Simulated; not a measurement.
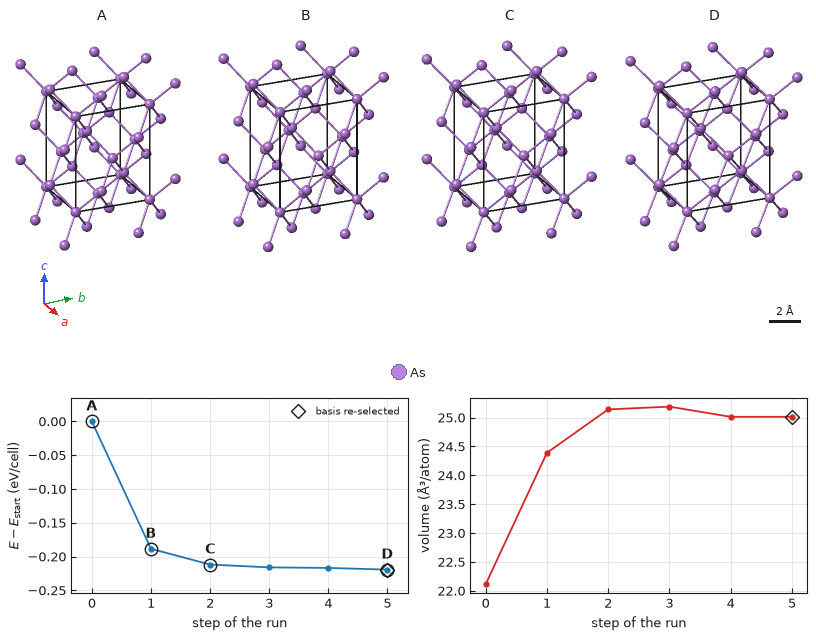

Frames of a relaxation of solid As (a generated structure, set up in Fddd) (coarse preliminary run), marked on the history of the run. The picture is a ball-and-stick view of the conventional cell (4 times the calculation's cell), seen from a free direction. Lengths and directions refer to the drawn axes.

These are results of DFT PBE, scalar-relativistic, plane waves, PAW, not measurements. (plane-wave cutoff 420 eV; k-point mesh 6 × 6 × 6; occupations gaussian; smearing width 0.1 eV; no spin polarisation; cell and atoms relaxed; force threshold 0.04 eV/Å; at most 70 steps)

Question: What happens along the run?

Answer: After 4 accepted moves (5 points after the start) the energy has fallen by 0.219 eV per cell of the calculation. All forces vanish by symmetry, so only the cell relaxes. Pressure: 10.16 GPa at the start and 0.12 GPa at the end. At 1 point the geometry stayed and the basis and grid were re-selected for the new cell (energy shift of 2.5 meV per cell of the calculation at most each time). No atom moves by more than 0.005 Å relative to the cell. Cell: a 4.811 → 4.738 Å (−1.5 %), b 5.366 → 5.979 Å (+11.4 %), c 6.852 → 7.064 Å (+3.1 %). Volume +13.1 %. Some distances before and after: As–As 2.486 → 2.599 Å. Among the angles between lasting bonds that change: As–As–As 114.7° → 109.8°, As–As–As 122.1° → 125.8°. The space group stays Fddd (No. 70). The run took 12 s on 1 thread of Arm Neoverse V2, on a shared host, peak memory 0.34 GiB. Energy changes below include the shifts from bases selected anew. From step 0 to 1: volume +10.3 %, energy −0.188 eV per cell of the calculation. From step 1 to 2: volume +3.1 %, energy −23.3 meV per cell of the calculation. From step 2 to 5: volume −0.5 %, energy −7.5 meV per cell of the calculation.

| step | E − E(0), meV/atom | pressure, GPa | volume, Å³/atom | note |
| --- | --- | --- | --- | --- |
| 0 | 0.00 | 10.16 | 22.111 |  |
| 1 | -94.21 | 1.55 | 24.390 |  |
| 2 | -105.87 | -0.13 | 25.142 |  |
| 3 | -107.95 | -0.42 | 25.190 |  |
| 4 | -108.36 | 0.04 | 25.014 |  |
| 5 | -109.61 | 0.12 | 25.014 | same geometry, new basis |
